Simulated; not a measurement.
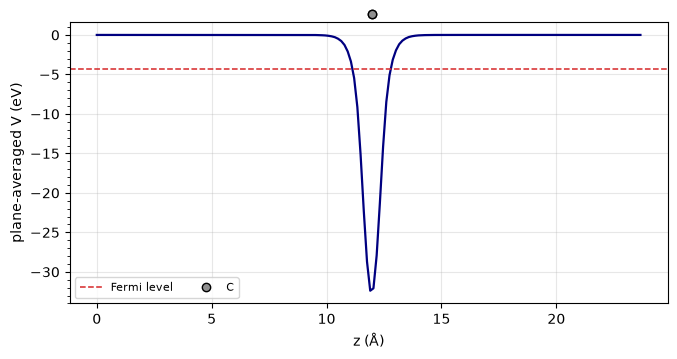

Figure. C. Plane average of the electrostatic potential energy of an electron across the slab. Circles mark the heights of the atoms.

Level of theory: DFT HSE06, scalar-relativistic, plane waves, PAW.

In a PAW calculation such maps are meaningful between the atoms, not at the nuclei.

> What is the work function?

The potential is flat in the vacuum, 4.31 eV above the Fermi level; this is the work function, the same on both faces.

> What are the slab's thickness and the vacuum gap?

The outermost nuclei are 0.0 Å apart, in 1 atomic plane; the empty part of the cell is 23.8 Å wide.

Timing: the HSE06 single point behind this (2 atoms in its input) took 2.7 min of wall time on 4 threads of AMD EPYC 7R43 (Zen 3), with a peak memory of 7.4 GiB. The host was shared, so the time is rough. The program was a development build.
